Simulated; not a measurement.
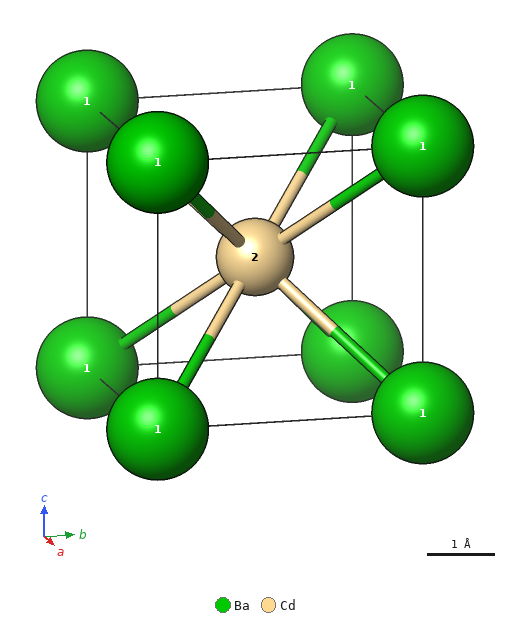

Figure 1. The input geometry (ball-and-stick view of the cell of the calculation, seen slightly off an axis; atoms are numbered from 1 in the order of the input). Near neighbours in the crystal (not all of them lie inside the picture): Ba has 8 Cd at 3.59 Å; Cd has 8 Ba at 3.59 Å.

Elastic-constant calculation of BaCd (part 1 of 2)

BaCd (2 atoms in the cell), computed with DFT PBEsol, scalar-relativistic, plane waves, PAW, no spin polarisation.

The structure was built on a prototype by a generator; it need not be a known phase. It belongs to a series of runs on one base structure; here: elastic constants, atoms relaxed. Figures and captions count atoms from 1; the log counts them from 0 in places.

The input:
```yaml
crystal:
  lattice:
    - [4.1451988597, 0.0, 0.0]
    - [0.0, 4.1451988597, 0.0]
    - [0.0, 0.0, 4.1451988597]
  atoms:
    - { symbol: Ba, position: [0.0, 0.0, 0.0] }
    - { symbol: Cd, position: [0.5, 0.5, 0.5] }
basis:
  ecutwfc: 420
  ecutrho_ratio: 4
kpoints:
  mp_grid: { grid: [8, 8, 8] }
hamiltonian:
  xc: pbesol
scf:
  occupations: { method: gaussian, width: 0.05 }
output:
  forces: true
  stress: true
  eigenvalues: true
elastic:
  mode: relaxed_ion
  stencil: two_point
```

Command:
```bash
dft run input.yaml --threads 4 --pin off --max-ram 4096MiB --backend cpu --events-out ev --progress --plain --runs-dir out
```

What the program printed:
```
Engine: dft, aarch64-unknown-linux-gnu
Pseudopotentials: kind: paw
Pseudopotential: Ba, paw, valence charge 10, recommended cutoff 420 eV (normal), Ba.paw
Pseudopotential: Cd, paw, valence charge 20, recommended cutoff 420 eV (normal), Cd.paw
Functional definition: PBEsol
  exchange = pbesol_x
  correlation = pbesol_c
Crystal: 2 atoms, lattice volume = 71.226 Å³
Basis set: ecut = 420 eV, 1357 PW (Γ), exchange–correlation on 60×60×60 points (8 copies of the dense FFT grid, shifted against one another)
Bands: 19, of which v1, the nominal top of the filled ones, is band 15 counted from 1 (14 counted from 0)
Symmetry: 48 space group operations
Space group: Pm-3m (ITA 221), of the structure as read, at distance tolerance 4.1e-5 Å
k-points: 35 of 512
Non-local potential: Ba, projectors of the file, l = 0: 3, l = 1: 2, l = 2: 2, l = 3: 2
Non-local potential: Cd, projectors of the file, l = 0: 3, l = 1: 2, l = 2: 2, l = 3: 1
PAW form: soft (Blöchl's): semilocal exchange-correlation on the pseudo side does not see the compensation charge
PAW frozen core: Ba, regenerated for the run's functional, and the local potential with it (the file was generated under x = pbe(κ = 0.804, μ = 0.2195149727645171), c = pbe(β = 0.06672455060314922))
PAW frozen core: Cd, regenerated for the run's functional, and the local potential with it (the file was generated under x = pbe(κ = 0.804, μ = 0.2195149727645171), c = pbe(β = 0.06672455060314922))
PAW one-centre angular grid: Ba, 194 points (default); XC on 64 Gauss nodes
PAW one-centre angular grid: Cd, 590 points (default); XC on 64 Gauss nodes
Initial density: superposition of atomic densities (neutral atoms: chi_scale 0, normalization atom), corrected by the library's trained network
Initial wavefunctions: pseudopotential atomic-orbital guess
Functional: x = pbesol(κ = 0.804, μ = 0.12345679012345678), c = pbesol(β = 0.046)
SCF iter   1: F=—  HF=-14047.282888 eV  |F-HF|=—  |Δ(HF+E_count)|=         —  Δρ=2.75e-3  dr2=4.57e-3  ethr=1.77e-3  ⟨swp⟩=7.8  Hψ=3933  notcnv=0
preconditioner: auto → Kerker (q_TF=auto, 2.362 Å⁻¹)  [metal: Δε(μ)=0.028 eV  Ē_g=10.807 eV  σ=0.050 eV  W_gap=0.29  n_scr=18 (ndim 8)  ℏωp=19.7 eV  f_vac=0.000  D(μ)=2.42/eV (n_scr^D=18)]
SCF iter   2: F=—  HF=-14047.281184 eV  |F-HF|=—  |Δ(HF+E_count)|=   1.70e-3  Δρ=1.04e-3  dr2=9.21e-4  ethr=1.52e-5  ⟨swp⟩=2.8  Hψ=1537  notcnv=0
SCF iter   3: F=—  HF=-14047.280948 eV  |F-HF|=—  |Δ(HF+E_count)|=   2.36e-4  Δρ=4.44e-4  dr2=2.54e-4  ethr=3.07e-6  ⟨swp⟩=2.6  Hψ=1007  notcnv=0  defer=2
SCF iter   4: F=—  HF=-14047.280862 eV  |F-HF|=—  |Δ(HF+E_count)|=   8.60e-5  Δρ=1.08e-4  dr2=1.12e-5  ethr=8.46e-7  ⟨swp⟩=2.3  Hψ=1074  notcnv=0  defer=1
SCF iter   5: F=—  HF=-14047.280868 eV  |F-HF|=—  |Δ(HF+E_count)|=   6.40e-6  Δρ=3.09e-5  dr2=4.00e-7  ethr=3.72e-8  ⟨swp⟩=2.0  Hψ=1156  notcnv=0  defer=1
SCF iter   6: F=—  HF=-14047.280869 eV  |F-HF|=—  |Δ(HF+E_count)|=   8.06e-7  Δρ=5.59e-6  dr2=2.16e-8  ethr=1.33e-9  ⟨swp⟩=2.1  Hψ=1120  notcnv=0  defer=1
SCF iter   7: F=—  HF=-14047.280869 eV  |F-HF|=—  |Δ(HF+E_count)|=  6.95e-10  Δρ=1.27e-6  dr2=1.00e-9  ethr=7.20e-11  ⟨swp⟩=2.1  Hψ=1189  notcnv=0  defer=1
SCF iter   8: F=—  HF=-14047.280869 eV  |F-HF|=—  |Δ(HF+E_count)|=  1.71e-10  Δρ=2.84e-7  dr2=6.75e-11  ethr=3.35e-12  ⟨swp⟩=2.5  Hψ=1185  notcnv=0  defer=1
SCF iter   9: F=—  HF=-14047.280869 eV  |F-HF|=—  |Δ(HF+E_count)|=  1.46e-11  Δρ=4.54e-8  dr2=2.21e-12  ethr=2.25e-13 (applied; sched 1.00e-12)  ⟨swp⟩=2.2  Hψ=1186  notcnv=0  defer=1
SCF iter  10: F=—  HF=-14047.280869 eV  |F-HF|=—  |Δ(HF+E_count)|=  3.64e-12  Δρ=1.26e-8  dr2=1.27e-13  ethr=7.38e-15 (applied; sched 1.00e-12)  ⟨swp⟩=2.2  Hψ=1189  notcnv=0  defer=6
SCF iter  11: F=-14047.280869 eV  HF=-14047.280869 eV  |F-HF|=3.64e-12  |Δ(HF+E_count)|=  5.46e-12  Δρ=2.15e-9  dr2=3.01e-15  ethr=1.00e-12  ⟨swp⟩=5.9  Hψ=2636  notcnv=0
SCF 1 converged in 11 iterations: F = -14047.280869 eV  dr2 = 3.01e-15
  greatest PAW one-centre occupation: 1.000 electrons in one spin orbital (limit 2), on the Cd atom at site 1 (counted from 0), in its partial waves of l = 0
Crystal: 2 atoms, lattice volume = 71.083 Å³
Symmetry: 16 space group operations
k-points: 75 of 512
Initial density: handed on by an earlier stage of this run
Initial wavefunctions: those handed on with the density
iter 1 solved again at ethr=1.03e-7 eV; its pass at ethr=3.10e-3 eV (dr2=3.10e-5 eV) is discarded
SCF iter   1: F=—  HF=-14047.280838 eV  |F-HF|=—  |Δ(HF+E_count)|=         —  Δρ=1.47e-4  dr2=3.24e-5  ethr=1.03e-7  ⟨swp⟩=3.0  Hψ=9419  notcnv=0  defer=7
preconditioner: auto → Kerker (q_TF=auto, 2.363 Å⁻¹)  [metal: Δε(μ)=0.006 eV  Ē_g=10.828 eV  σ=0.050 eV  W_gap=0.06  n_scr=18 (ndim 8)  ℏωp=19.7 eV  f_vac=0.000  D(μ)=2.45/eV (n_scr^D=18)]
SCF iter   2: F=—  HF=-14047.280855 eV  |F-HF|=—  |Δ(HF+E_count)|=   1.67e-5  Δρ=7.79e-5  dr2=1.13e-5  ethr=1.03e-7  ⟨swp⟩=2.4  Hψ=2265  notcnv=0  defer=7
SCF iter   3: F=—  HF=-14047.280858 eV  |F-HF|=—  |Δ(HF+E_count)|=   3.10e-6  Δρ=2.78e-5  dr2=1.62e-6  ethr=3.78e-8  ⟨swp⟩=2.0  Hψ=1788  notcnv=0  defer=7
SCF iter   4: F=—  HF=-14047.280851 eV  |F-HF|=—  |Δ(HF+E_count)|=   7.30e-6  Δρ=8.26e-6  dr2=6.91e-8  ethr=5.40e-9  ⟨swp⟩=2.0  Hψ=2141  notcnv=0  defer=7
SCF iter   5: F=—  HF=-14047.280851 eV  |F-HF|=—  |Δ(HF+E_count)|=   1.44e-8  Δρ=2.99e-6  dr2=4.86e-9  ethr=2.30e-10  ⟨swp⟩=2.0  Hψ=2471  notcnv=0  defer=7
SCF iter   6: F=—  HF=-14047.280851 eV  |F-HF|=—  |Δ(HF+E_count)|=  3.37e-10  Δρ=6.69e-7  dr2=2.60e-10  ethr=1.62e-11  ⟨swp⟩=2.0  Hψ=2540  notcnv=0  defer=7
SCF iter   7: F=—  HF=-14047.280851 eV  |F-HF|=—  |Δ(HF+E_count)|=  3.27e-11  Δρ=9.66e-8  dr2=9.10e-12  ethr=8.66e-13 (applied; sched 1.00e-12)  ⟨swp⟩=2.5  Hψ=2532  notcnv=0  defer=7
SCF iter   8: F=—  HF=-14047.280851 eV  |F-HF|=—  |Δ(HF+E_count)|=  3.64e-12  Δρ=3.09e-8  dr2=6.40e-13  ethr=3.03e-14 (applied; sched 1.00e-12)  ⟨swp⟩=2.7  Hψ=2610  notcnv=0  defer=9
SCF iter   9: F=-14047.280851 eV  HF=-14047.280851 eV  |F-HF|=1.82e-12  |Δ(HF+E_count)|=    0.00e0  Δρ=6.41e-9  dr2=3.85e-14  ethr=1.00e-12  ⟨swp⟩=5.5  Hψ=5444  notcnv=0
SCF 2 converged in 9 iterations: F = -14047.280851 eV  dr2 = 3.85e-14
Crystal: 2 atoms, lattice volume = 71.368 Å³
Basis set: ecut = 420 eV, 1365 PW (Γ), exchange–correlation on 60×60×60 points (8 copies of the dense FFT grid, shifted against one another)
iter 1 solved again at ethr=7.49e-12 eV; its pass at ethr=3.10e-3 eV (dr2=2.25e-9 eV) is discarded
SCF iter   1: F=—  HF=-14047.280834 eV  |F-HF|=—  |Δ(HF+E_count)|=         —  Δρ=1.89e-6  dr2=2.52e-9  ethr=7.49e-12  ⟨swp⟩=3.1  Hψ=9999  notcnv=0  defer=8
preconditioner: auto → Kerker (q_TF=auto, 2.361 Å⁻¹)  [metal: Δε(μ)=0.028 eV  Ē_g=10.831 eV  σ=0.050 eV  W_gap=0.29  n_scr=18 (ndim 8)  ℏωp=19.7 eV  f_vac=0.000  D(μ)=2.46/eV (n_scr^D=18)]
SCF iter   2: F=—  HF=-14047.280852 eV  |F-HF|=—  |Δ(HF+E_count)|=   1.82e-5  Δρ=1.17e-6  dr2=1.32e-9  ethr=7.49e-12  ⟨swp⟩=2.0  Hψ=2544  notcnv=0  defer=8
SCF iter   3: F=—  HF=-14047.280852 eV  |F-HF|=—  |Δ(HF+E_count)|=  3.82e-11  Δρ=3.24e-7  dr2=6.34e-11  ethr=4.42e-12  ⟨swp⟩=2.7  Hψ=2451  notcnv=0  defer=8
SCF iter   4: F=—  HF=-14047.280852 eV  |F-HF|=—  |Δ(HF+E_count)|=  1.82e-12  Δρ=1.23e-7  dr2=9.55e-12  ethr=2.11e-13 (applied; sched 1.00e-12)  ⟨swp⟩=2.0  Hψ=2125  notcnv=0  defer=9
SCF iter   5: F=—  HF=-14047.280852 eV  |F-HF|=—  |Δ(HF+E_count)|=    0.00e0  Δρ=3.40e-8  dr2=1.14e-12  ethr=3.18e-14 (applied; sched 1.00e-12)  ⟨swp⟩=2.0  Hψ=2522  notcnv=0  defer=9
SCF iter   6: F=—  HF=-14047.280852 eV  |F-HF|=—  |Δ(HF+E_count)|=  7.28e-12  Δρ=1.33e-8  dr2=1.45e-13  ethr=3.79e-15 (applied; sched 1.00e-12)  ⟨swp⟩=2.0  Hψ=2464  notcnv=0  defer=9
SCF iter   7: F=-14047.280852 eV  HF=-14047.280852 eV  |F-HF|=0.00e0  |Δ(HF+E_count)|=  7.28e-12  Δρ=2.64e-9  dr2=3.53e-15  ethr=1.00e-12  ⟨swp⟩=5.3  Hψ=5339  notcnv=0
SCF 3 converged in 7 iterations: F = -14047.280852 eV  dr2 = 3.53e-15
Basis set: ecut = 420 eV, 1361 PW (Γ), exchange–correlation on 60×60×60 points (8 copies of the dense FFT grid, shifted against one another)
Symmetry: 8 space group operations
k-points: 105 of 512
iter 1 solved again at ethr=2.07e-8 eV; its pass at ethr=3.10e-3 eV (dr2=6.22e-6 eV) is discarded
SCF iter   1: F=—  HF=-14047.280834 eV  |F-HF|=—  |Δ(HF+E_count)|=         —  Δρ=3.36e-5  dr2=7.62e-7  ethr=2.07e-8  ⟨swp⟩=3.1  Hψ=13307  notcnv=0  defer=7
preconditioner: auto → Kerker (q_TF=auto, 2.362 Å⁻¹)  [metal: Δε(μ)=0.030 eV  Ē_g=10.834 eV  σ=0.050 eV  W_gap=0.31  n_scr=18 (ndim 8)  ℏωp=19.7 eV  f_vac=0.000  D(μ)=2.46/eV (n_scr^D=18)]
SCF iter   2: F=—  HF=-14047.280848 eV  |F-HF|=—  |Δ(HF+E_count)|=   1.46e-5  Δρ=2.14e-5  dr2=3.29e-7  ethr=2.54e-9  ⟨swp⟩=1.8  Hψ=2154  notcnv=0  defer=7
SCF iter   3: F=—  HF=-14047.280848 eV  |F-HF|=—  |Δ(HF+E_count)|=   4.85e-8  Δρ=3.16e-6  dr2=8.01e-9  ethr=1.10e-9  ⟨swp⟩=2.6  Hψ=3394  notcnv=0  defer=7
SCF iter   4: F=—  HF=-14047.280848 eV  |F-HF|=—  |Δ(HF+E_count)|=  6.77e-10  Δρ=8.55e-7  dr2=4.12e-10  ethr=2.67e-11  ⟨swp⟩=2.1  Hψ=3414  notcnv=0  defer=7
SCF iter   5: F=—  HF=-14047.280848 eV  |F-HF|=—  |Δ(HF+E_count)|=  4.00e-11  Δρ=3.25e-7  dr2=5.63e-11  ethr=1.37e-12  ⟨swp⟩=2.1  Hψ=3526  notcnv=0  defer=7
SCF iter   6: F=—  HF=-14047.280848 eV  |F-HF|=—  |Δ(HF+E_count)|=  3.64e-12  Δρ=1.29e-7  dr2=7.66e-12  ethr=1.88e-13 (applied; sched 1.00e-12)  ⟨swp⟩=2.0  Hψ=3494  notcnv=0  defer=12
SCF iter   7: F=—  HF=-14047.280848 eV  |F-HF|=—  |Δ(HF+E_count)|=  3.64e-12  Δρ=2.15e-8  dr2=1.85e-13  ethr=2.55e-14 (applied; sched 1.00e-12)  ⟨swp⟩=2.5  Hψ=3676  notcnv=0  defer=12
SCF iter   8: F=-14047.280848 eV  HF=-14047.280848 eV  |F-HF|=5.46e-12  |Δ(HF+E_count)|=  3.64e-12  Δρ=4.91e-9  dr2=9.88e-15  ethr=1.00e-12  ⟨swp⟩=5.3  Hψ=7567  notcnv=0
SCF 4 converged in 8 iterations: F = -14047.280848 eV  dr2 = 9.88e-15
iter 1 solved again at ethr=1.00e-12 eV; its pass at ethr=3.10e-3 eV (dr2=1.64e-10 eV) is discarded
```

The PBEsol elastic-constant run behind this (2 atoms in its input) took 16 s on 4 threads (processor not recorded). The program was a development build.
